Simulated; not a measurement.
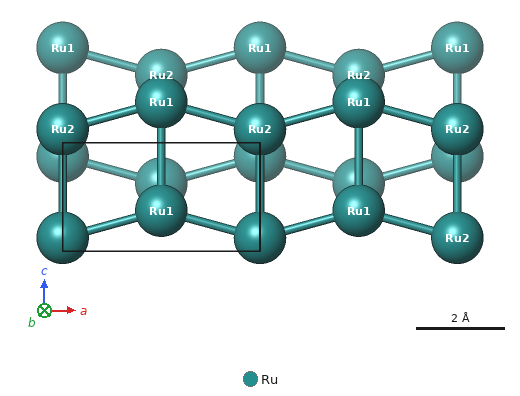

**Figure 1.** The starting structure (ball-and-stick view of the cell 2 times as large as that of the calculation, set on its symmetry axes, repeated 2 × 1 × 2, along the b axis; atoms are numbered from 1 in the order of the input). Near neighbours in the crystal (not all of them lie inside the picture): Ru has 6 Ru at 2.34 to 2.48 Å.

# Ru: geometry relaxation (part 1 of 2)

Ru (I4₁/amd, 2 atoms in the cell), computed with DFT, PBE, PAW with the program's default frozen-core files, scalar-relativistic, no spin polarisation.

The structure was built on a prototype by a generator; it need not be a known phase. Its volume is 0.91 times that of the source entry. It belongs to a series of runs on one base structure; here: beta_tin relaxed under pressure, PAW files. Figures and captions count atoms from 1; the log counts them from 0 in places.

Log:
```
Engine: dft, aarch64-unknown-linux-gnu
Pseudopotentials: kind: paw
Pseudopotential: Ru, paw, valence charge 16, recommended cutoff 420 eV (normal), Ru.paw
Functional definition: PBE
  parameter kappa = 0.804
  parameter beta = 0.06672455060314922
  exchange = pbe_x(kappa = kappa, mu = beta*pi^2/3)
  correlation = pbe_c(beta = beta)
Crystal: 2 atoms, lattice volume = 25.165 Å³
Basis set: ecut = 420 eV, 501 PW (Γ), exchange–correlation on 48×48×48 points (8 copies of the dense FFT grid, shifted against one another)
Bands: 20, of which v1, the nominal top of the filled ones, is band 16 counted from 1 (15 counted from 0)
Symmetry: 16 space group operations
Space group: I41/amd (ITA 141), of the structure as read, at distance tolerance 2.9e-5 Å
k-points: 480 of 5832
Non-local potential: Ru, projectors of the file, l = 0: 3, l = 1: 2, l = 2: 2, l = 3: 1
PAW form: soft (Blöchl's): semilocal exchange-correlation on the pseudo side does not see the compensation charge
PAW one-centre angular grid: Ru, 590 points (default); XC on 64 Gauss nodes
Initial density: superposition of atomic densities (neutral atoms: chi_scale 0, normalization atom), corrected by the library's trained network
Initial wavefunctions: pseudopotential atomic-orbital guess
Functional: x = pbe(κ = 0.804, μ = 0.2195149727645171), c = pbe(β = 0.06672455060314922)
SCF iter   1: F=—  HF=-11754.460943 eV  |F-HF|=—  |Δ(HF+E_count)|=         —  Δρ=1.10e-2  dr2=2.29e-2  ethr=1.77e-3  ⟨swp⟩=5.1  Hψ=91276  notcnv=0  defer=23
automatic band count: the SCF goes on with 24 bands, as 20 were too few: the levels above may hold too much charge
preconditioner: auto → none  [metal: Δε(μ)=0.001 eV  Ē_g=12.317 eV  σ=0.100 eV  W_gap=0.00  n_scr=8 (ndim 8)  ℏωp=29.6 eV  f_vac=0.000  D(μ)=3.16/eV (n_scr^D=44)  sad-step TF]
SCF iter   2: F=—  HF=-11754.452418 eV  |F-HF|=—  |Δ(HF+E_count)|=   8.53e-3  Δρ=6.20e-3  dr2=7.35e-3  ethr=7.17e-5  ⟨swp⟩=1.2  Hψ=15963  notcnv=0  defer=38
SCF iter   3: F=—  HF=-11754.450360 eV  |F-HF|=—  |Δ(HF+E_count)|=   2.06e-3  Δρ=6.27e-4  dr2=6.12e-5  ethr=2.30e-5  ⟨swp⟩=2.0  Hψ=18084  notcnv=0  defer=38
SCF iter   4: F=—  HF=-11754.450353 eV  |F-HF|=—  |Δ(HF+E_count)|=   7.20e-6  Δρ=1.62e-4  dr2=5.38e-6  ethr=1.91e-7  ⟨swp⟩=2.0  Hψ=15835  notcnv=0  defer=38
SCF iter   5: F=—  HF=-11754.450351 eV  |F-HF|=—  |Δ(HF+E_count)|=   2.04e-6  Δρ=3.03e-5  dr2=1.22e-7  ethr=1.68e-8  ⟨swp⟩=2.2  Hψ=15966  notcnv=0  defer=38
SCF iter   6: F=-11754.450351 eV  HF=-11754.450351 eV  |F-HF|=4.32e-9  |Δ(HF+E_count)|=   3.55e-8  Δρ=7.55e-6  dr2=5.47e-9  ethr=3.13e-10  ⟨swp⟩=10.7  Hψ=73474  notcnv=0
SCF 1 converged in 6 iterations: F = -11754.450351 eV  dr2 = 5.47e-9
  greatest PAW one-centre occupation: 0.999 electrons in one spin orbital (limit 2), on the Ru atom at site 1 (counted from 0), in its partial waves of l = 0
relax step   1: F+E_penalty+E_count = -11754.45035113 eV  Δ(F+E_penalty+E_count) = +0.000e0 eV  max|allowed force component| = 5.551e-17 eV/Å  Δτ_max = 0.0000 Å  P = +77.073 GPa  Ω = 25.165 Å³  (6 SCF iters, dr2 threshold 1.00e-7 eV, accepted)
Crystal: 2 atoms, lattice volume = 28.003 Å³
Basis set: ecut = 420 eV, 541 PW (Γ), exchange–correlation on 48×48×48 points (8 copies of the dense FFT grid, shifted against one another)
Bands: 24, of which v1, the nominal top of the filled ones, is band 16 counted from 1 (15 counted from 0)
Initial density: handed on by an earlier stage of this run
Initial wavefunctions: those handed on with the density
iter 1 solved again at ethr=9.93e-6 eV; its pass at ethr=3.10e-3 eV (dr2=3.18e-3 eV) is discarded
SCF iter   1: F=—  HF=-11755.347279 eV  |F-HF|=—  |Δ(HF+E_count)|=         —  Δρ=5.91e-3  dr2=2.84e-3  ethr=9.93e-6  ⟨swp⟩=2.5  Hψ=68382  notcnv=0
preconditioner: auto → Kerker (q_TF=auto, 2.790 Å⁻¹)  [metal: Δε(μ)=0.003 eV  Ē_g=11.248 eV  σ=0.100 eV  W_gap=0.01  n_scr=16 (ndim 8)  ℏωp=28.1 eV  f_vac=0.000  D(μ)=3.50/eV (n_scr^D=52)]
SCF iter   2: F=—  HF=-11755.348167 eV  |F-HF|=—  |Δ(HF+E_count)|=   8.88e-4  Δρ=3.20e-3  dr2=9.26e-4  ethr=8.89e-6  ⟨swp⟩=1.0  Hψ=11520  notcnv=0
SCF iter   3: F=—  HF=-11755.348511 eV  |F-HF|=—  |Δ(HF+E_count)|=   3.44e-4  Δρ=3.94e-4  dr2=3.10e-5  ethr=2.89e-6  ⟨swp⟩=1.6  Hψ=14877  notcnv=0
SCF iter   4: F=—  HF=-11755.348528 eV  |F-HF|=—  |Δ(HF+E_count)|=   1.74e-5  Δρ=7.04e-5  dr2=1.28e-6  ethr=9.69e-8  ⟨swp⟩=1.8  Hψ=15506  notcnv=0
iter 5 did not close the SCF: its close was put off for the readings that it lacked (scf_convergence_deferred on its scf_iter line)
SCF iter   5: F=-11755.348528 eV  HF=-11755.348528 eV  |F-HF|=6.61e-9  |Δ(HF+E_count)|=   1.12e-7  Δρ=1.75e-5  dr2=5.05e-8  ethr=4.00e-9  ⟨swp⟩=2.0  Hψ=15530  notcnv=0
SCF iter   6: F=-11755.348528 eV  HF=-11755.348528 eV  |F-HF|=4.60e-10  |Δ(HF+E_count)|=   2.20e-9  Δρ=4.67e-6  dr2=3.49e-9  ethr=1.58e-10  ⟨swp⟩=5.0  Hψ=61875  notcnv=0
SCF 2 converged in 6 iterations: F = -11755.348528 eV  dr2 = 3.49e-9
  greatest PAW one-centre occupation: 0.998 electrons in one spin orbital (limit 2), on the Ru atom at site 1 (counted from 0), in its partial waves of l = 0
relax step   2: F+E_penalty+E_count = -11755.34852819 eV  Δ(F+E_penalty+E_count) = -8.982e-1 eV  max|allowed force component| = 3.123e-17 eV/Å  Δτ_max = 0.0000 Å  P = +28.510 GPa  Ω = 28.003 Å³  energy of the carried Pulay correction = -1.861e-3 eV  (6 SCF iters, dr2 threshold 2.00e-7 eV, accepted)
Crystal: 2 atoms, lattice volume = 26.803 Å³
Basis set: ecut = 420 eV, 533 PW (Γ), exchange–correlation on 48×48×48 points (8 copies of the dense FFT grid, shifted against one another)
iter 1 solved again at ethr=1.58e-6 eV; its pass at ethr=3.10e-3 eV (dr2=5.06e-4 eV) is discarded
SCF iter   1: F=—  HF=-11755.072191 eV  |F-HF|=—  |Δ(HF+E_count)|=         —  Δρ=2.08e-3  dr2=3.87e-4  ethr=1.58e-6  ⟨swp⟩=2.1  Hψ=66669  notcnv=0
preconditioner: auto → none  [metal: Δε(μ)=0.002 eV  Ē_g=11.676 eV  σ=0.100 eV  W_gap=0.01  n_scr=8 (ndim 8)  ℏωp=28.7 eV  f_vac=0.000  D(μ)=3.37/eV (n_scr^D=44)]
SCF iter   2: F=—  HF=-11755.072315 eV  |F-HF|=—  |Δ(HF+E_count)|=   1.24e-4  Δρ=9.94e-4  dr2=8.15e-5  ethr=1.21e-6  ⟨swp⟩=1.0  Hψ=11520  notcnv=0
SCF iter   3: F=—  HF=-11755.072376 eV  |F-HF|=—  |Δ(HF+E_count)|=   6.09e-5  Δρ=1.17e-4  dr2=1.81e-6  ethr=2.55e-7  ⟨swp⟩=2.0  Hψ=18090  notcnv=0
iter 4 did not close the SCF: its close was put off for the readings that it lacked (scf_convergence_deferred on its scf_iter line)
SCF iter   4: F=-11755.072376 eV  HF=-11755.072376 eV  |F-HF|=1.38e-8  |Δ(HF+E_count)|=   3.50e-7  Δρ=1.73e-5  dr2=2.29e-8  ethr=5.66e-9  ⟨swp⟩=2.8  Hψ=19427  notcnv=0
iter 5 did not close the SCF: its close was put off for the readings that it lacked (scf_convergence_deferred on its scf_iter line)
SCF iter   5: F=-11755.072376 eV  HF=-11755.072376 eV  |F-HF|=3.09e-11  |Δ(HF+E_count)|=   1.55e-8  Δρ=1.46e-6  dr2=2.24e-10  ethr=7.15e-11  ⟨swp⟩=2.5  Hψ=19432  notcnv=0
SCF iter   6: F=-11755.072376 eV  HF=-11755.072376 eV  |F-HF|=0.00e0  |Δ(HF+E_count)|=  1.64e-11  Δρ=1.37e-7  dr2=8.12e-13  ethr=1.00e-12  ⟨swp⟩=4.0  Hψ=51494  notcnv=0
SCF 3 converged in 6 iterations: F = -11755.072376 eV  dr2 = 8.12e-13
relax step   3: F+E_penalty+E_count = -11755.07237572 eV  Δ(F+E_penalty+E_count) = +2.762e-1 eV  max|allowed force component| = 2.776e-17 eV/Å  Δτ_max = 0.0000 Å  P = +46.076 GPa  Ω = 26.803 Å³  energy of the carried Pulay correction = -1.099e-3 eV  (6 SCF iters, dr2 threshold 2.00e-7 eV, accepted)
Crystal: 2 atoms, lattice volume = 26.683 Å³
iter 1 solved again at ethr=8.70e-8 eV; its pass at ethr=3.10e-3 eV (dr2=2.78e-5 eV) is discarded
SCF iter   1: F=—  HF=-11755.037476 eV  |F-HF|=—  |Δ(HF+E_count)|=         —  Δρ=5.30e-4  dr2=1.67e-5  ethr=8.70e-8  ⟨swp⟩=3.3  Hψ=60615  notcnv=0
preconditioner: auto → none  [metal: Δε(μ)=0.003 eV  Ē_g=11.728 eV  σ=0.100 eV  W_gap=0.01  n_scr=8 (ndim 8)  ℏωp=28.8 eV  f_vac=0.000  D(μ)=3.35/eV (n_scr^D=44)]
SCF iter   2: F=—  HF=-11755.037481 eV  |F-HF|=—  |Δ(HF+E_count)|=   4.89e-6  Δρ=2.33e-4  dr2=3.15e-6  ethr=5.22e-8  ⟨swp⟩=1.0  Hψ=11520  notcnv=0
iter 3 did not close the SCF: its close was put off for the readings that it lacked (scf_convergence_deferred on its scf_iter line)
SCF iter   3: F=-11755.037482 eV  HF=-11755.037482 eV  |F-HF|=5.04e-8  |Δ(HF+E_count)|=   6.24e-7  Δρ=2.94e-5  dr2=1.09e-7  ethr=9.84e-9  ⟨swp⟩=1.0  Hψ=11620  notcnv=0
iter 4 did not close the SCF: its close was put off for the readings that it lacked (scf_convergence_deferred on its scf_iter line)
SCF iter   4: F=-11755.037482 eV  HF=-11755.037482 eV  |F-HF|=7.68e-10  |Δ(HF+E_count)|=   1.23e-8  Δρ=4.16e-6  dr2=1.10e-9  ethr=3.42e-10  ⟨swp⟩=2.6  Hψ=18698  notcnv=0
iter 5 did not close the SCF: its close was put off for the readings that it lacked (scf_convergence_deferred on its scf_iter line)
SCF iter   5: F=-11755.037482 eV  HF=-11755.037482 eV  |F-HF|=1.82e-11  |Δ(HF+E_count)|=  9.53e-10  Δρ=6.63e-7  dr2=4.10e-11  ethr=3.45e-12  ⟨swp⟩=2.1  Hψ=18908  notcnv=0
SCF iter   6: F=-11755.037482 eV  HF=-11755.037482 eV  |F-HF|=0.00e0  |Δ(HF+E_count)|=  7.28e-12  Δρ=9.08e-8  dr2=9.47e-13  ethr=1.00e-12  ⟨swp⟩=4.0  Hψ=47340  notcnv=0
SCF 4 converged in 6 iterations: F = -11755.037482 eV  dr2 = 9.47e-13
relax step   4: F+E_penalty+E_count = -11755.03748169 eV  Δ(F+E_penalty+E_count) = +3.489e-2 eV  max|allowed force component| = 2.082e-17 eV/Å  Δτ_max = 0.0000 Å  P = +48.132 GPa  Ω = 26.683 Å³  energy of the carried Pulay correction = -1.020e-3 eV  (6 SCF iters, dr2 threshold 2.00e-7 eV, accepted)
Crystal: 2 atoms, lattice volume = 26.690 Å³
iter 1 solved again at ethr=7.58e-8 eV; its pass at ethr=3.10e-3 eV (dr2=2.43e-5 eV) is discarded
SCF iter   1: F=—  HF=-11755.039842 eV  |F-HF|=—  |Δ(HF+E_count)|=         —  Δρ=5.01e-4  dr2=1.46e-5  ethr=7.58e-8  ⟨swp⟩=2.3  Hψ=54392  notcnv=0
preconditioner: auto → none  [metal: Δε(μ)=0.001 eV  Ē_g=11.728 eV  σ=0.100 eV  W_gap=0.00  n_scr=8 (ndim 8)  ℏωp=28.8 eV  f_vac=0.000  D(μ)=3.34/eV (n_scr^D=44)]
SCF iter   2: F=—  HF=-11755.039844 eV  |F-HF|=—  |Δ(HF+E_count)|=   2.00e-6  Δρ=2.11e-4  dr2=2.47e-6  ethr=4.57e-8  ⟨swp⟩=1.0  Hψ=11527  notcnv=0
iter 3 did not close the SCF: its close was put off for the readings that it lacked (scf_convergence_deferred on its scf_iter line)
SCF iter   3: F=-11755.039844 eV  HF=-11755.039844 eV  |F-HF|=6.03e-8  |Δ(HF+E_count)|=   3.12e-7  Δρ=3.02e-5  dr2=1.05e-7  ethr=7.72e-9  ⟨swp⟩=1.7  Hψ=13470  notcnv=0
iter 4 did not close the SCF: its close was put off for the readings that it lacked (scf_convergence_deferred on its scf_iter line)
SCF iter   4: F=-11755.039844 eV  HF=-11755.039844 eV  |F-HF|=3.20e-10  |Δ(HF+E_count)|=   2.93e-8  Δρ=3.66e-6  dr2=7.28e-10  ethr=3.29e-10  ⟨swp⟩=2.2  Hψ=18161  notcnv=0
iter 5 did not close the SCF: its close was put off for the readings that it lacked (scf_convergence_deferred on its scf_iter line)
SCF iter   5: F=-11755.039844 eV  HF=-11755.039844 eV  |F-HF|=1.09e-11  |Δ(HF+E_count)|=  3.89e-10  Δρ=8.74e-7  dr2=4.27e-11  ethr=2.27e-12  ⟨swp⟩=2.6  Hψ=18219  notcnv=0
SCF iter   6: F=-11755.039844 eV  HF=-11755.039844 eV  |F-HF|=0.00e0  |Δ(HF+E_count)|=  1.82e-11  Δρ=7.80e-8  dr2=1.02e-12  ethr=1.00e-12  ⟨swp⟩=4.0  Hψ=47440  notcnv=0
SCF 5 converged in 6 iterations: F = -11755.039844 eV  dr2 = 1.02e-12
relax step   5: F+E_penalty+E_count = -11755.03984372 eV  Δ(F+E_penalty+E_count) = -2.362e-3 eV  max|allowed force component| = 1.388e-17 eV/Å  Δτ_max = 0.0000 Å  P = +48.084 GPa  Ω = 26.690 Å³  energy of the carried Pulay correction = -1.025e-3 eV  (6 SCF iters, dr2 threshold 2.00e-7 eV, accepted)
Crystal: 2 atoms, lattice volume = 26.703 Å³
iter 1 solved again at ethr=2.64e-7 eV; its pass at ethr=3.10e-3 eV (dr2=8.46e-5 eV) is discarded
SCF iter   1: F=—  HF=-11755.043750 eV  |F-HF|=—  |Δ(HF+E_count)|=         —  Δρ=9.11e-4  dr2=4.88e-5  ethr=2.64e-7  ⟨swp⟩=2.1  Hψ=56075  notcnv=0
preconditioner: auto → none  [metal: Δε(μ)=0.000 eV  Ē_g=11.736 eV  σ=0.100 eV  W_gap=0.00  n_scr=8 (ndim 8)  ℏωp=28.7 eV  f_vac=0.000  D(μ)=3.32/eV (n_scr^D=44)]
SCF iter   2: F=—  HF=-11755.043746 eV  |F-HF|=—  |Δ(HF+E_count)|=   3.81e-6  Δρ=3.84e-4  dr2=8.25e-6  ethr=1.52e-7  ⟨swp⟩=1.0  Hψ=11528  notcnv=0
SCF iter   3: F=—  HF=-11755.043745 eV  |F-HF|=—  |Δ(HF+E_count)|=   1.05e-6  Δρ=5.70e-5  dr2=3.87e-7  ethr=2.58e-8  ⟨swp⟩=1.8  Hψ=13128  notcnv=0
iter 4 did not close the SCF: its close was put off for the readings that it lacked (scf_convergence_deferred on its scf_iter line)
SCF iter   4: F=-11755.043745 eV  HF=-11755.043745 eV  |F-HF|=9.35e-10  |Δ(HF+E_count)|=   1.16e-7  Δρ=7.00e-6  dr2=2.66e-9  ethr=1.21e-9  ⟨swp⟩=2.1  Hψ=18459  notcnv=0
iter 5 did not close the SCF: its close was put off for the readings that it lacked (scf_convergence_deferred on its scf_iter line)
SCF iter   5: F=-11755.043745 eV  HF=-11755.043745 eV  |F-HF|=4.37e-11  |Δ(HF+E_count)|=   1.00e-9  Δρ=1.66e-6  dr2=1.49e-10  ethr=8.33e-12  ⟨swp⟩=2.5  Hψ=18200  notcnv=0
SCF iter   6: F=-11755.043745 eV  HF=-11755.043745 eV  |F-HF|=3.64e-12  |Δ(HF+E_count)|=  5.64e-11  Δρ=1.71e-7  dr2=5.31e-12  ethr=1.00e-12  ⟨swp⟩=4.0  Hψ=48671  notcnv=0
SCF 6 converged in 6 iterations: F = -11755.043745 eV  dr2 = 5.31e-12
relax step   6: F+E_penalty+E_count = -11755.04374484 eV  Δ(F+E_penalty+E_count) = -3.901e-3 eV  max|allowed force component| = 6.939e-18 eV/Å  Δτ_max = 0.0000 Å  P = +48.011 GPa  Ω = 26.703 Å³  energy of the carried Pulay correction = -1.033e-3 eV  (6 SCF iters, dr2 threshold 2.00e-7 eV, accepted)
Initial wavefunctions: pseudopotential atomic-orbital guess (no wavefunctions were taken with the density)
iter 1 solved again at ethr=1.42e-8 eV; its pass at ethr=3.10e-3 eV (dr2=4.55e-6 eV) is discarded
SCF iter   1: F=—  HF=-11755.044513 eV  |F-HF|=—  |Δ(HF+E_count)|=         —  Δρ=3.27e-4  dr2=1.72e-6  ethr=1.42e-8  ⟨swp⟩=3.0  Hψ=79499  notcnv=0
preconditioner: auto → none  [metal: Δε(μ)=0.001 eV  Ē_g=11.736 eV  σ=0.100 eV  W_gap=0.00  n_scr=8 (ndim 8)  ℏωp=28.7 eV  f_vac=0.000  D(μ)=3.32/eV (n_scr^D=44)]
SCF iter   2: F=—  HF=-11755.044545 eV  |F-HF|=—  |Δ(HF+E_count)|=   3.27e-5  Δρ=1.61e-4  dr2=3.58e-7  ethr=5.39e-9  ⟨swp⟩=1.2  Hψ=12840  notcnv=0
SCF iter   3: F=—  HF=-11755.044555 eV  |F-HF|=—  |Δ(HF+E_count)|=   9.33e-6  Δρ=1.55e-5  dr2=9.78e-9  ethr=1.12e-9  ⟨swp⟩=1.8  Hψ=17347  notcnv=0
SCF iter   4: F=—  HF=-11755.044555 eV  |F-HF|=—  |Δ(HF+E_count)|=   8.10e-8  Δρ=2.51e-6  dr2=2.28e-10  ethr=3.05e-11  ⟨swp⟩=2.5  Hψ=18377  notcnv=0
iter 5 did not close the SCF: its close was put off for the readings that it lacked (scf_convergence_deferred on its scf_iter line)
SCF iter   5: F=-11755.044555 eV  HF=-11755.044555 eV  |F-HF|=5.46e-12  |Δ(HF+E_count)|=   1.89e-9  Δρ=1.68e-7  dr2=2.59e-12  ethr=1.00e-12  ⟨swp⟩=1.0  Hψ=11520  notcnv=0
SCF iter   6: F=-11755.044555 eV  HF=-11755.044555 eV  |F-HF|=0.00e0  |Δ(HF+E_count)|=    0.00e0  Δρ=3.29e-8  dr2=8.66e-14  ethr=1.00e-12  ⟨swp⟩=3.5  Hψ=42054  notcnv=0
SCF 7 converged in 6 iterations: F = -11755.044555 eV  dr2 = 8.66e-14
relax step   7: F+E_penalty+E_count = -11755.04455481 eV  Δ(F+E_penalty+E_count) = -8.100e-4 eV  max|allowed force component| = 2.082e-17 eV/Å  Δτ_max = 0.0000 Å  P = +47.978 GPa  Ω = 26.703 Å³  stress off target by 3.47e-2 GPa  SCF on the basis re-selected at this cell (its energy is not comparable with the rows above)  (6 SCF iters)
basis re-selected at this cell: Δ(F+E_penalty+E_count) = -8.100e-4 eV, ΔP = -0.033 GPa vs the last step (what re-selecting the basis moved, of the pressure what is left beyond the Pulay correction that the steps carried, after the strain that the cell walked since its last selection, with what the two solves' SCF thresholds leave and, on support functions, any second-order correction that the steps lacked; it is no measure of the basis error at this ecutwfc). This SCF's stress stands 3.47e-2 GPa from its target on what of the cell is left free (relax.cell.stress_tol is 3.00e-2 GPa) and its largest allowed force component is 2.08e-17 eV/Å (relax.f_tol is 5.00e-3 eV/Å): not within both, so this SCF does not close the relaxation
Crystal: 2 atoms, lattice volume = 26.701 Å³
iter 1 solved again at ethr=1.58e-10 eV; its pass at ethr=3.10e-3 eV (dr2=5.04e-8 eV) is discarded
```

The run behind this (2 atoms in its input) took 76 s of wall time on 2 threads of Arm Neoverse V1, with a peak memory of 0.53 GiB. Launch command: `dft run input.yaml --threads 2 --pin off --max-ram 5120MiB --backend cpu --events-out ev --progress --plain --runs-dir out`. The host was shared with other jobs. The program was a development build.
